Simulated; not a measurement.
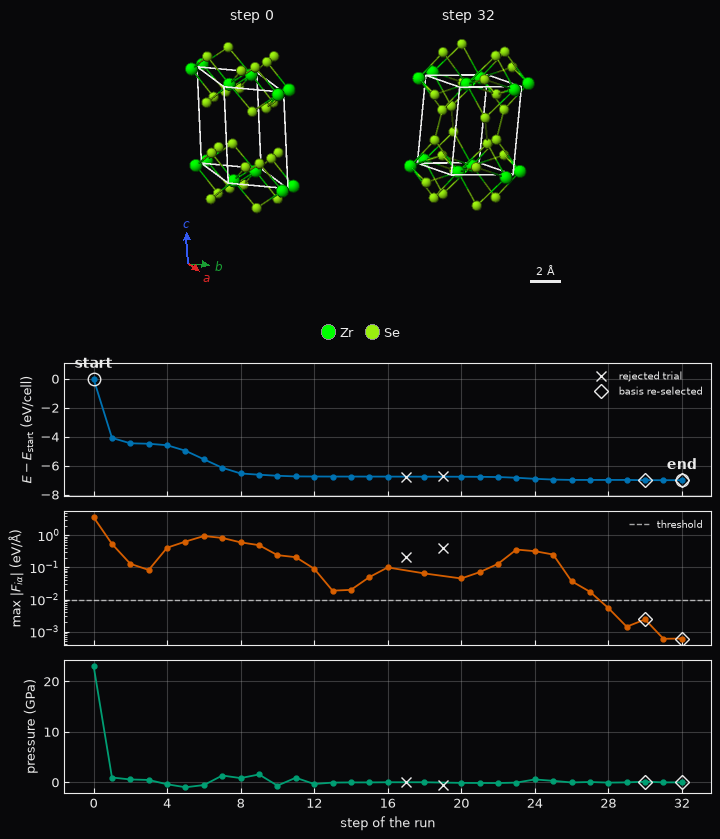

First and last geometry of a relaxation of a crystal of ZrSe3 (built on the AlCl3-12 type type), with the history of the run. Style: ball-and-stick. Shown: the cell of the calculation, slightly off an axis.

Theory: DFT, PBEsol, plane waves, PAW. (plane-wave cutoff 420 eV; k-point mesh 4 × 4 × 4; occupations fermi dirac; smearing width 0.03 eV; no spin polarisation; cell and atoms relaxed; force threshold 0.01 eV/Å; at most 120 steps)

### Did the run converge, and what did it change?

It converged. The energy falls by 6.997 eV per cell of the calculation in 28 accepted moves (32 points after the start). Largest force component: 3.7 eV/Å at the start, 0.00061 eV/Å at the end. Pressure: 23.12 GPa at the start and 0.01 GPa at the end. The line search rejected the trial steps at points 17, 19 of the run, counted from 0. At 2 points the geometry stayed and the basis and grid were re-selected for the new cell (energy shift of 16.1 meV per cell of the calculation at most each time). The largest moves relative to the cell, 0.75 Å, are those of Zr atoms. Largest moves by element: Zr 0.75 Å, Se 0.73 Å. Cell: a = b 6.115 → 5.563 Å (−9.0 %), c 6.463 → 5.929 Å (−8.3 %), α 98.8° → 90.0°, β 98.8° → 90.0°, γ 120.0° → 107.8°. Volume −12.4 %. Among the contacts that change: Se–Zr 4.379 → 2.870 Å, Se–Se 3.909 → 2.465 Å, Se–Se 3.215 → 4.345 Å, Se–Se 3.806 → 2.906 Å. New near contacts form: Se–Zr (4.38 → 2.87 Å). Bond angles that change, for instance: Se–Zr–Se 94.0° → 146.0°, Se–Zr–Se 173.3° → 139.0°, Se–Zr–Se 173.4° → 146.1°. The space group (tolerance 0.01 Å) goes from C2/m (No. 12) to Cmme (No. 67).

```
step  E − E(0), meV/atom  largest force component, eV/Å  pressure, GPa  volume, Å³/atom                      note
   0                0.00                         3.6536          23.12           24.926                          
   1             -509.49                         0.5393           0.97           27.479                          
   2             -556.23                         0.1292           0.59           24.406                          
   3             -559.98                         0.0835           0.49           24.094                          
   4             -572.87                         0.4110          -0.37           23.817                          
   5             -620.60                         0.6390          -0.96           23.886                          
   6             -694.28                         0.9486          -0.52           23.525                          
   7             -767.42                         0.8283           1.36           23.544                          
   8             -816.50                         0.6033           0.86           24.173                          
   9             -827.38                         0.4934           1.58           24.193                          
  10             -836.58                         0.2415          -0.63           24.363                          
  11             -842.04                         0.2082           0.93           23.678                          
  12             -842.89                         0.0912          -0.31           23.934                          
  13             -843.30                         0.0189          -0.03           23.872                          
  15             -843.56                         0.0499           0.00           23.717                          
  16             -843.77                         0.1001           0.03           23.501                          
  17             -843.64                         0.2048           0.06           23.119                  rejected
  18             -844.29                         0.0650           0.04           23.285                          
  19             -837.30                         0.4093          -0.59           22.926                  rejected
  20             -844.86                         0.0453          -0.09           23.137                          
  22             -847.34                         0.1291          -0.12           22.706                          
  23             -853.55                         0.3598          -0.04           22.320                          
  24             -862.73                         0.3209           0.59           21.773                          
  25             -869.42                         0.2520           0.32           21.688                          
  26             -872.22                         0.0373           0.00           21.784                          
  27             -872.47                         0.0175           0.09           21.752                          
  29             -872.48                         0.0014           0.01           21.783                          
  30             -874.50                         0.0024           0.15           21.783  same geometry, new basis
  31             -874.64                         0.0006           0.01           21.840                          
  32             -874.65                         0.0006           0.01           21.840  same geometry, new basis
```

Time and hardware: the PBEsol relaxation behind this (8 atoms in its input) took 3.4 min (wall time) on 2 threads of AMD EPYC 7R13 (Zen 3), with a peak memory of 0.92 GiB. Command: `dft run input.yaml --threads 2 --pin off --max-ram 20275MiB --backend cpu --events-out ev --progress --plain --runs-dir out`. The host was shared with other jobs. The program was a development build.
